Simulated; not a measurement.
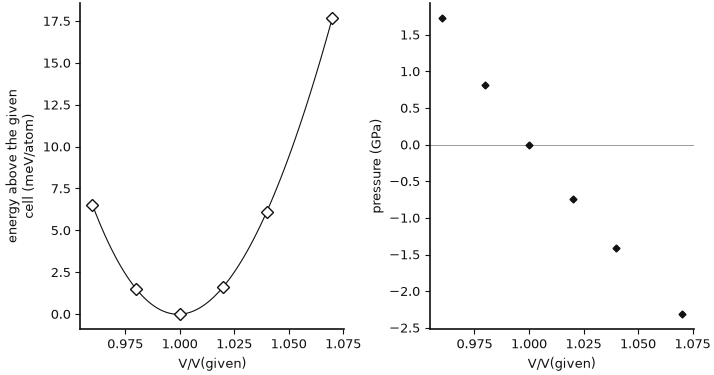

Plotted: energy above the given cell and pressure against V/V(given) for La₃In, space group Pm-3m (No. 221) (cell built by us, not taken from a database).

The given structure:
```cif
data_structure
_symmetry_space_group_name_H-M 'P 1'
_symmetry_Int_Tables_number 1
_cell_length_a 5.0735
_cell_length_b 5.0735
_cell_length_c 5.0735
_cell_angle_alpha 90.000
_cell_angle_beta 90.000
_cell_angle_gamma 90.000
_cell_volume 130.60
loop_
_atom_site_label
_atom_site_type_symbol
_atom_site_fract_x
_atom_site_fract_y
_atom_site_fract_z
_atom_site_occupancy
La1 La 0.00000 0.50000 0.50000 1
La2 La 0.50000 0.50000 0.00000 1
La3 La 0.50000 0.00000 0.50000 1
In1 In 0.00000 0.00000 0.00000 1
```

Computed with an electronic-structure code: plane-wave density functional theory, PAW datasets, Gaussian smearing 0.05 eV: equation of state, the given cell scaled in volume with shape and atoms relaxed at each volume (as far as symmetry leaves them free); third-order Birch-Murnaghan fit. Level: r2SCAN, no spin polarisation.

```json
{"setting": "PAW set", "value": "soft_2"}
{"setting": "wave cutoff", "value": "500 eV"}
{"setting": "k mesh", "value": "8×8×8"}
```

V(given) is 32.65 Å³/atom.

Give the fitted equation-of-state parameters.

A third-order Birch–Murnaghan fit gives V0 = 32.63 Å³/atom, B0 = 38.8 GPa and B′ = 3.9.

How does the pressure vary with V/V(given)?

It falls from 1.726 GPa at V/V(given) 0.96 to −2.315 GPa at 1.07, and changes sign near 1.00.

Is there a gap?

No, the levels on the k mesh show a metal at every point.

Cost: 6 of the runs behind this (r2SCAN single point; inputs of 4 atoms) took 5.1 to 22 s of wall time each (median 5.5 s), on 4 threads of Arm Neoverse V2. Launch command: `dft run input.yaml --threads 4 --pin off --max-ram 7168MiB --backend cpu --events-out ev --progress --plain --runs-dir out`. The hosts were shared, and the program was a development build.
